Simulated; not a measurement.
System: SrO, space group R-3m (No. 166) (cell built by us, not taken from a database).

Input of the run:
```
crystal:
  lattice:
    - [1.8068827286, 1.0432042297, 9.3280357606]
    - [-1.8068827286, 1.0432042297, 9.3280357606]
    - [0.0, -2.0864084595, 9.3280357606]
  atoms:
    - { symbol: Sr, position: [0.5, 0.5, 0.5] }
    - { symbol: Sr, position: [0.6124063137, 0.6124063137, 0.6124063137] }
    - { symbol: Sr, position: [0.3875936863, 0.3875936863, 0.3875936863] }
    - { symbol: O, position: [0.0, 0.0, 0.0] }
    - { symbol: O, position: [0.7770653443, 0.7770653443, 0.7770653443] }
    - { symbol: O, position: [0.2229346557, 0.2229346557, 0.2229346557] }
basis:
  ecutwfc: 420
kpoints:
  mp_grid: { grid: [6, 6, 6] }
hamiltonian:
  xc: pbe
scf:
  occupations: { method: fixed }
output:
  eigenvalues: true
phonons:
  method: dfpt
  dielectric: true
  rigid_motions: translations
  eigenvectors: true
```

Run as:
```bash
dft run input.yaml --threads 1 --pin off --max-ram 2560MiB --backend cpu --events-out ev --progress --plain --runs-dir out
```

Method: infrared-active and silent optical phonons at the zone centre of an insulator with atoms at rest in the given cell, intensity summed over the level, zero macroscopic field, imaginary frequencies are negative; PAW. Level: PBE, no spin polarisation.

wave cutoff 420 eV; k mesh 6×6×6; occupations fixed; pressure 0 GPa.

Describe the result: the infrared spectrum of the zone-centre phonons.

The strongest infrared line is at 182.7 cm⁻¹, followed by 184.1 (54 % of it).

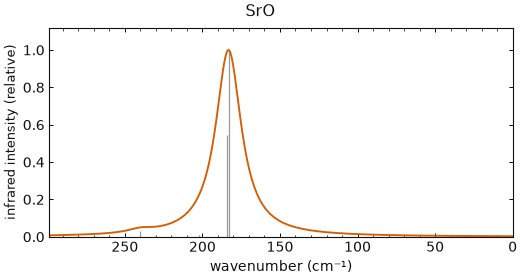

Lines are broadened by Lorentzians of 20 cm⁻¹ full width; the spectrum is scaled to its strongest line. These are zero-field (TO) frequencies; inactive modes don't show.

Timing: the PBE phonon run behind this took 15 min (wall time) on one thread of Arm Neoverse V1, with a peak memory of 1.4 GiB. The host was shared, so the time is rough. The program was a development build.
